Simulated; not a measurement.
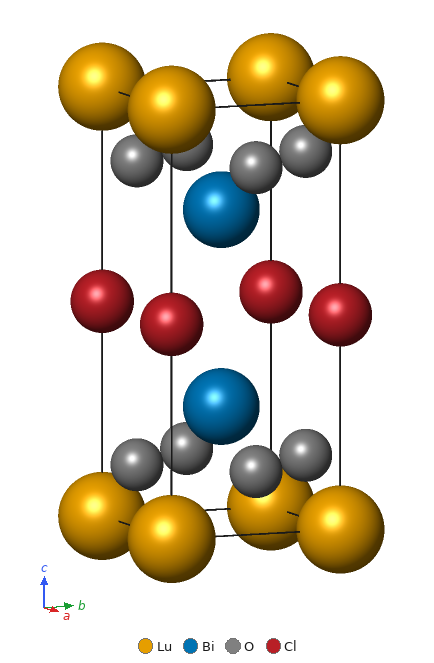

Crystal structure, spheres-only style, seen slightly off an axis. The box is the simulation cell; atoms on or close to its faces, edges and corners are drawn wherever they repeat.

```xyz
8
Lattice="3.7746 0.0000 0.0000 0.0000 3.7746 0.0000 0.0000 0.0000 8.9627" Properties=species:S:1:pos:R:3 pbc="T T T"
Lu    0.0000    0.0000    0.0000
Bi    1.8873    1.8873    6.5365
Bi    1.8873    1.8873    2.4262
O     1.8873    0.0000    7.6542
O     0.0000    1.8873    7.6542
O     1.8873    0.0000    1.3086
O     0.0000    1.8873    1.3086
Cl    0.0000    0.0000    4.4814
```

All computed values are from the program, DFT, PAW plane waves, PBE. Settings: an energy cutoff of 420 eV, a 7×7×3 sampling of the Brillouin zone, Methfessel-Paxton smearing of 0.11 eV, no spin polarisation.

What are the atomic charges by Bader's partition?

Lu +2.19 e; Bi +1.82 e; Cl -0.76 e; O -1.27 e.

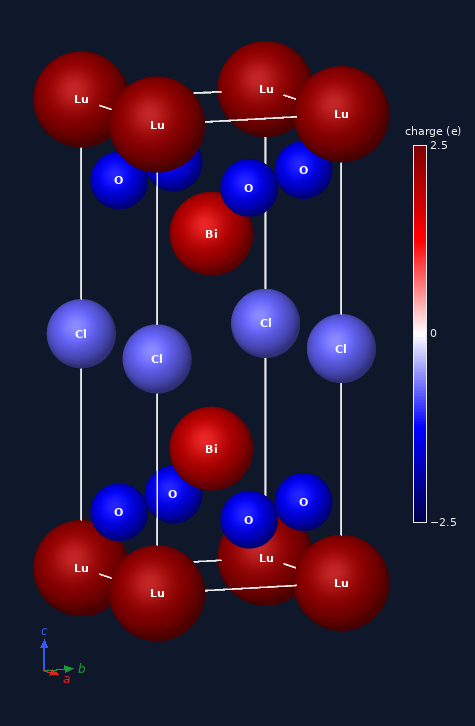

The atoms coloured by those charges.

Shown is a generated cell, made by putting these elements into a known structure type (the compound may or may not exist in this form), as it stood before any relaxation. The program was used for an electronic-structure calculation on it.

At this level of theory the cell isn't at rest (compressed, at 9 GPa and forces up to 1.2 eV/Å), so its distances can differ from those at equilibrium, the more so the softer the solid.

Run time: the run behind this (8 atoms in its input) took 42 s (wall time) on one thread (processor not recorded). The program was a development build.
